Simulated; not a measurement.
```xyz
4
Lattice="4.2547 2.1273 2.1273 2.1273 4.2547 2.1273 2.1273 2.1273 4.2547" Properties=species:S:1:pos:R:3 pbc="T T T"
Cu    0.0000    0.0000    0.0000
Cu    4.2547    4.2547    4.2547
O     2.1273    2.1273    2.1273
O     6.3820    6.3820    6.3820
```

Space group Fm-3m; built by placing these elements on a known structure type; Hubbard U of 3.83 eV on Cu d only; site moments Cu: +0.3 μB (×2) in one cell of 4 atoms, with smaller moments on O (up to +0.24 μB) (parallel moments (a ferromagnetic arrangement) in this solution); spin-polarised.

These are results of an electronic-structure code, DFT, PAW plane waves, PBE+U, not measurements.

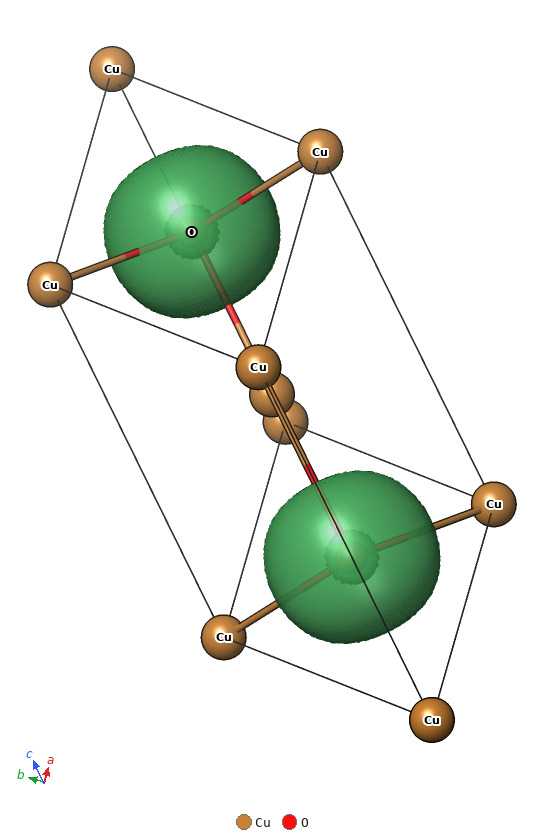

CuO. Isosurface of the electron localisation function at 0.6 (green), seen slightly off an axis. Core shells are left out. Sticks mark near contacts.

Core electrons are frozen (PAW), and the valence fields are smoothed inside the atomic spheres.

What do the ELF domains correspond to?

At this value the surface marks out two regions wrapped around O (the valence shell of each), counted in one cell of 4 atoms. Regions shared between cells count once.

Values along some short contacts:
Cu–O (2.13 Å): the ELF peaks at about 0.80 in the valence shell of O, 0.6 Å from its nucleus, and is about 0.15 at the midpoint (no localised pair shows between them).

Time and hardware: the run behind this (4 atoms in its input) needed 61 s of wall time on one thread (processor not recorded). The program was a development build.
